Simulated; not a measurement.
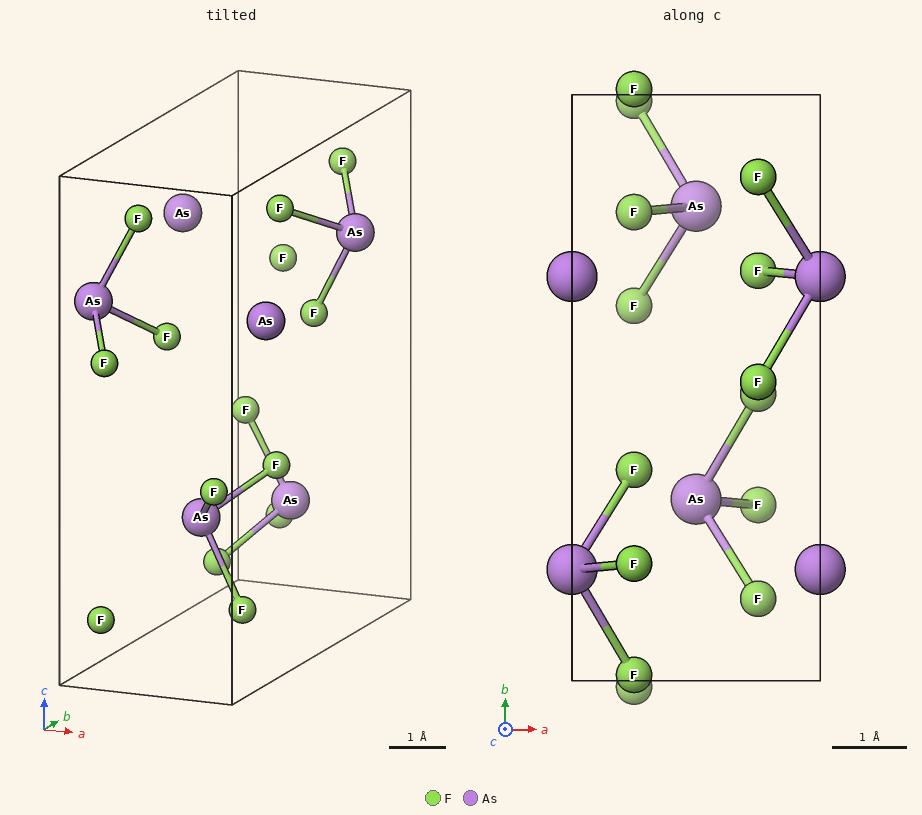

The image is a ball-and-stick drawing of a crystal, viewed slightly off an axis and along the c axis. Thin lines show the conventional unit cell, with boundary atoms drawn in all their periodic places. Cell: a = 3.39 Å, b = 8.00 Å, c = 9.48 Å, α = 90.00°, β = 90.00°, γ = 90.00°.

Where the cell comes from: a generated cell, made by putting these elements into a known structure type (the compound may or may not exist in this form). No relaxation was applied. It was the input of a calculation with the program.

> Notes on the structure:

The compound is AsF$_{3}$. The lattice is primitive orthorhombic and the space group P2_12_12_1 (No. 19). Atoms per cell: 16 (4 As, 12 F). The neighbours of F is one As at about 1.8 Å. Each As atom has three F in a trigonal pyramidal arrangement at about 1.8 Å around it. The bonds build separate AsF3 groups.

All computed values are from DFT, PAW plane waves, PBE. Settings: 420 eV cutoff, k-points about 0.23 Å⁻¹ apart, Fermi-Dirac smearing of 0.1 eV, no spin polarisation.

> Metal or not?

An insulator at this level, with a gap of 4.99 eV on the k-mesh.

> How charged are the atoms, by the Bader scheme?

As +1.94 e; F -0.66 to -0.62 e.

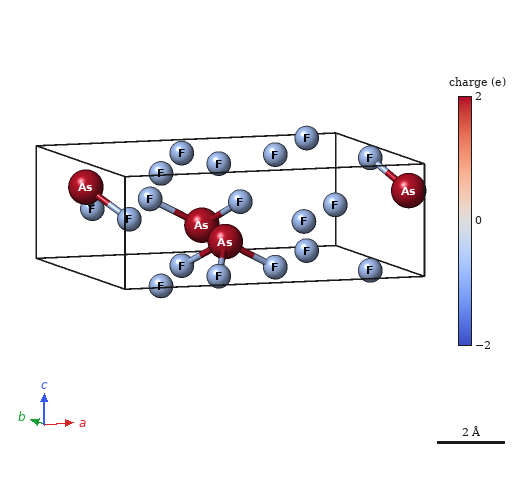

The atoms coloured by those charges. The run's cell of 16 atoms is drawn, so axes and origin can differ from the first picture.

> Do the forces and the stress vanish for this geometry?

No. The largest force is 1.64 eV/Å, on F. The pressure is -2.5 GPa. The stress isn't hydrostatic: its largest component is 7.2 GPa in size.

Time and hardware: the run behind this (16 atoms in its input) needed 2.3 min of wall time on one thread (processor not recorded). The program was a development build.
